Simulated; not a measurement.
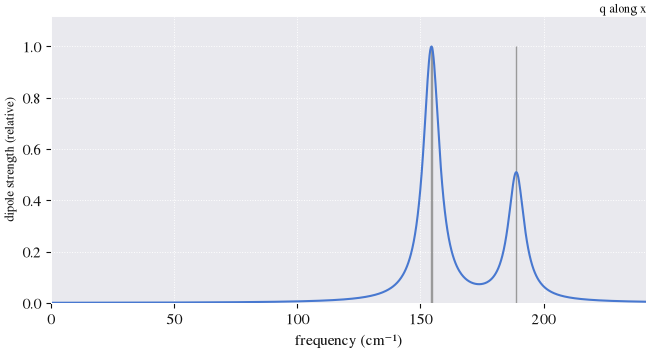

The plot gives the computed polar optical modes, transverse and longitudinal, approaching the zone centre along x for CdSe, space group F-43m (No. 216) (cell built by us, not taken from a database). Lines are broadened by Lorentzians of 8 cm⁻¹ full width; the spectrum is scaled to its strongest line.

The given structure:
```
CELL_PARAMETERS angstrom
-2.19095 2.19095 3.09723
2.19095 -2.19095 3.09723
2.19095 2.19095 -3.09723
ATOMIC_POSITIONS crystal
Cd 0.00000 0.00000 0.00000
Se 0.25000 0.75000 0.50000
```

Method: optical phonons of an insulator on the approach to the zone centre along x, y and z with the field of polar modes, imaginary frequencies are negative; plane waves with PAW datasets. Level: PBE, no spin polarisation.

```csv
setting,value
wave cutoff,420 eV
k mesh,12×12×12
occupations,fixed
pressure,0 GPa
```

Keep in mind: a crossing between the sampled k points may be missed; response not fully shown to be converged on the k mesh.

Cost: the PBE phonon run behind this took 9.5 min on one thread of Arm Neoverse V2, with a peak memory of 2.1 GiB. The command was `dft run input.yaml --threads 1 --pin off --max-ram 2560MiB --backend cpu --events-out ev --progress --plain --runs-dir out`. The host was shared, so the time is rough. The program was a development build.
